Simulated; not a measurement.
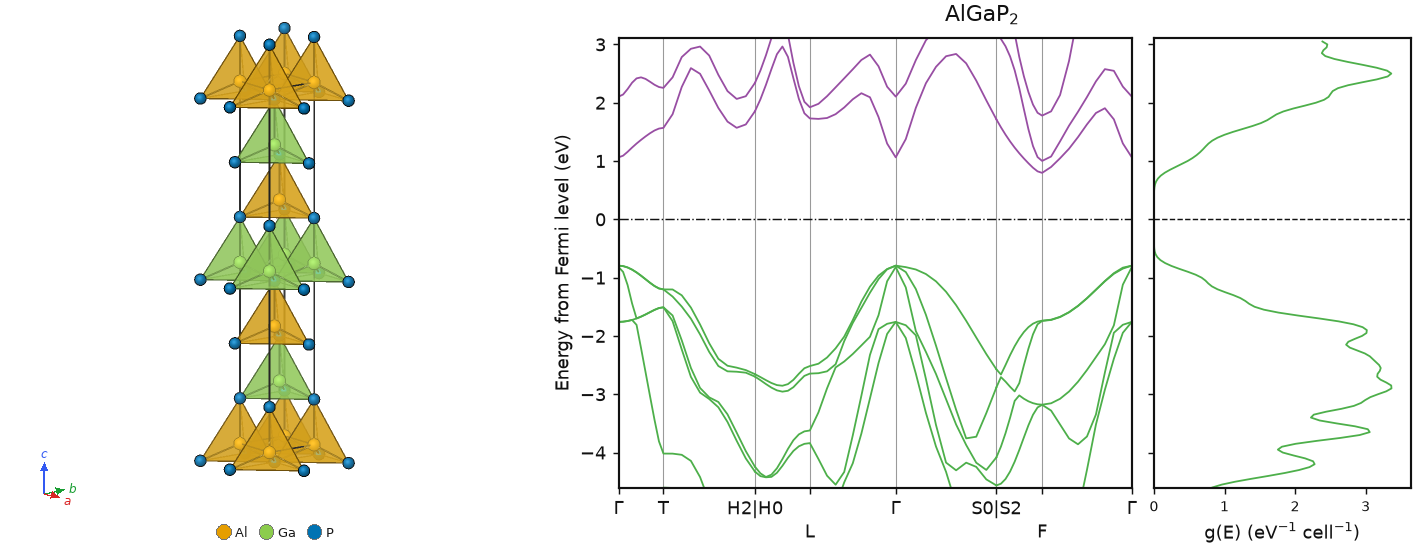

Band structure and density of states, beside the structure. Energies are counted from the Fermi level. The curve is built from the levels of the k mesh with Gaussians 0.3 eV wide, which also blur the band edges.

This input was run:

```
crystal:
  lattice:
    - [1.9325469237, 1.1157564866, 6.3113311554]
    - [-1.9325469237, 1.1157564866, 6.3113311554]
    - [0.0, -2.2315129732, 6.3113311554]
  atoms:
    - { symbol: Al, position: [1.0001862371, 0.0001862371, 0.0001862371] }
    - { symbol: Ga, position: [0.4998881663, 0.4998881663, 0.4998881663] }
    - { symbol: P, position: [0.3749047525, 0.3749047525, 0.3749047525] }
    - { symbol: P, position: [0.8750208441, 0.8750208441, 0.8750208441] }
kpoints:
  mp_grid: { grid: [8, 8, 8] }
  band_path:
    path:
      - [[0.0, 0.0, 0.0], [-0.5, -0.5, -0.5], [-0.5, -0.1875022491065, -0.8124977508935]]
      - [[-0.1875022491065, 0.1875022491065, -0.5], [-1.531000816544e-16, 2.359740064914e-17, -0.5], [0.0, 0.0, 0.0], [-2.592626643627e-16, 0.3437511245533, -0.3437511245533]]
      - [[-0.3437511245533, -2.348419162312e-17, -0.6562488754467], [-0.5, -2.348419162312e-17, -0.5], [0.0, 0.0, 0.0]]
    npoints: 10
hamiltonian:
  xc: pbe
scf:
  occupations: { method: fermi_dirac, width: 0.02 }
  n_extra_bands: 5
output:
  forces: true
  stress: true
  eigenvalues: true
```

Run as:
```bash
dft run input.yaml --threads 2 --pin off --max-ram 2211MiB --backend cpu --events-out ev --progress --plain --runs-dir out
```

Q: What does the band structure say about the gap?

A: The bands leave a gap. The gap along this path is 1.59 eV and indirect, from the valence-band top at Γ to the conduction-band bottom at F; the smallest direct gap is 1.86 eV, at Γ.

Q: What are the direct gaps at Γ, T and L?

A: The direct gaps are 1.86 eV at Γ, 2.77 eV at T and 4.25 eV at L.

Q: How many bands meet at the valence-band top?

A: Two bands meet at the valence-band top at Γ: it is doubly degenerate (spin aside). The next level lies only 0.02 eV lower.

Time and hardware: the PBE band structure behind this (4 atoms in its input) took 17 s (wall time) on 2 threads of Arm Neoverse N1, with a peak memory of 0.41 GiB. The host was shared with other jobs. The program was a development build.
